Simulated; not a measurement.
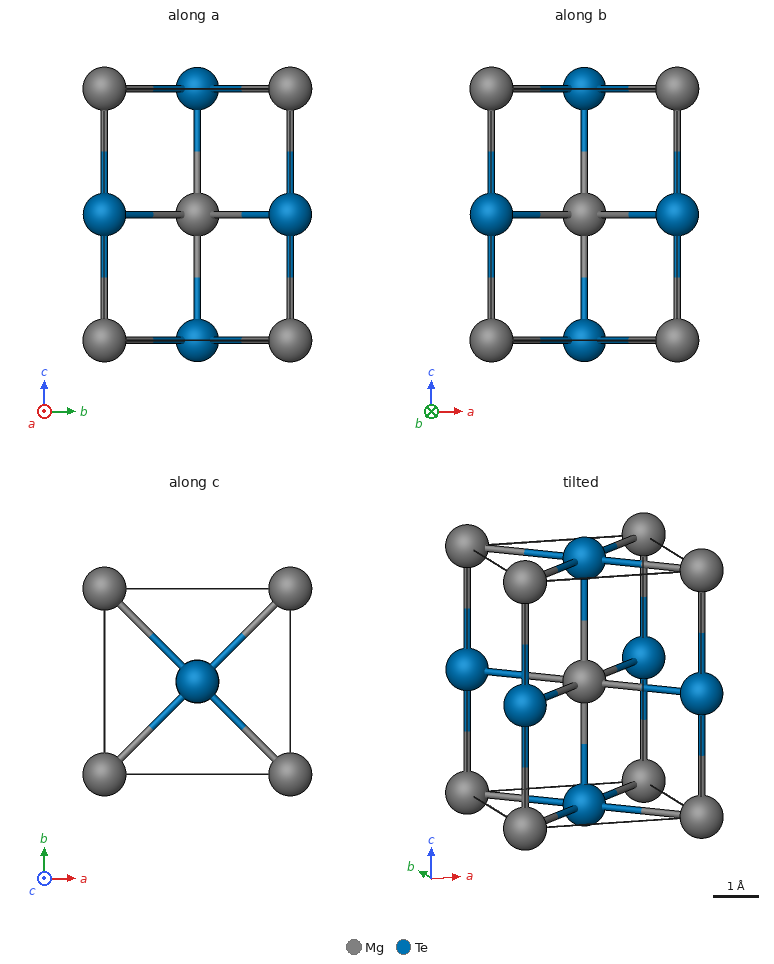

Crystal structure, ball-and-stick style, seen along the a axis, along the b axis, along the c axis and slightly off an axis. The outline marks the conventional unit cell.

Lattice parameters: a = 4.208 Å, b = 4.208 Å, c = 5.701 Å, α = 90.00°, β = 90.00°, γ = 90.00°.

From the views, write a table of Wyckoff sites.

Answer. Space group I4/mmm (No. 139).
```
atom  site       x       y       z
  Mg    2a  0.0000  0.0000  0.0000
  Te    2b  0.0000  0.0000  0.5000
```

The initial geometry was a structure type filled with these elements by a generator (whether the compound takes this form wasn't checked). The cell was then strained or its atoms displaced on purpose. It was the input of a calculation with the program.

The r2SCAN single point behind this (2 atoms in its input) took 2.5 s of wall time on 4 threads (processor not recorded). The program was a development build.
